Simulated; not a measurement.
**GaN: density, localisation and related maps**

```xyz
6
Lattice="2.1718 0.0000 -2.1718 -2.1718 2.1718 0.0000 4.1795 4.1795 4.1795" Properties=species:S:1:pos:R:3 pbc="T T T"
Ga    0.0000    0.0000    0.0000
Ga    2.1171    2.1171   -0.0547
Ga    2.0624    4.2342    2.0624
N    -0.0273    2.1444   -0.0273
N     2.0897    2.0897    2.0897
N     4.2068    4.2068    2.0350
```

Space group R-3m; started from the rocksalt prototype, which need not be the ambient phase; changed on purpose from its base cell (epitaxial 111 strain +3.0%); computed pressure about −11 GPa in this cell.

Computed with DFT, r2SCAN, plane waves, PAW.

Core electrons are frozen (PAW), and the valence fields are smoothed inside the atomic spheres.

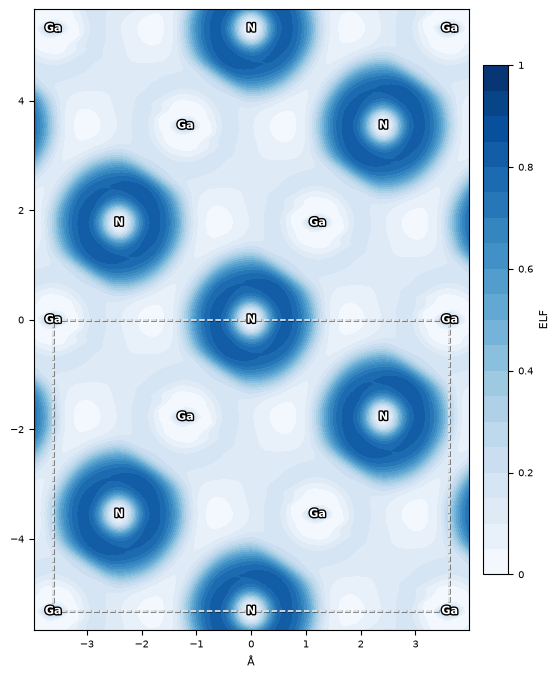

Figure 1. ELF on the (110) plane of the conventional cell.

> What does the map show?

- Atoms in the plane: Ga and N.
- Ga–N (2.14 Å): the ELF peaks at about 0.85 in the valence shell of N, 0.7 Å from its nucleus, and is about 0.40 at the midpoint.

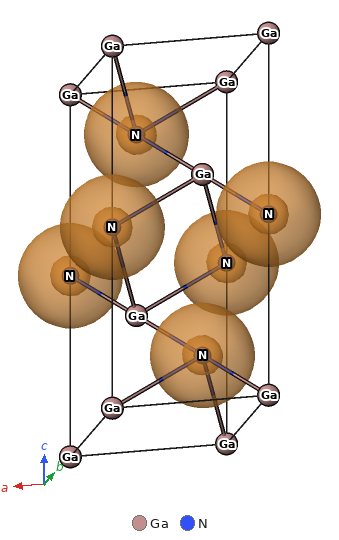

Figure 2. Isosurface of the ELF at 0.6 (orange), seen at an oblique angle. Only the valence region is drawn (cores and ρ < 0.01 e/Å³ removed). Sticks mark near contacts.

> Describe the localisation domains.

The surface consists of three regions wrapped around N (the valence shell of each), counted in one cell of 6 atoms. Regions shared between cells count once.

> Does the calculation make it a metal, or give it a gap?

It is gapped, with a Kohn–Sham gap of 0.69 eV at the computed k-points (the band edges may lie off the mesh, which would make the gap smaller).

Run time: the r2SCAN single point behind this (2 atoms in its input) needed 2 s of wall time on 2 threads of AMD EPYC 7R13 (Zen 3), with a peak memory of 0.41 GiB. The command was `dft run input.yaml --threads 2 --pin off --max-ram 29491MiB --backend cpu --events-out ev --progress --plain --runs-dir out`. The host was shared with other jobs. The program was a development build.
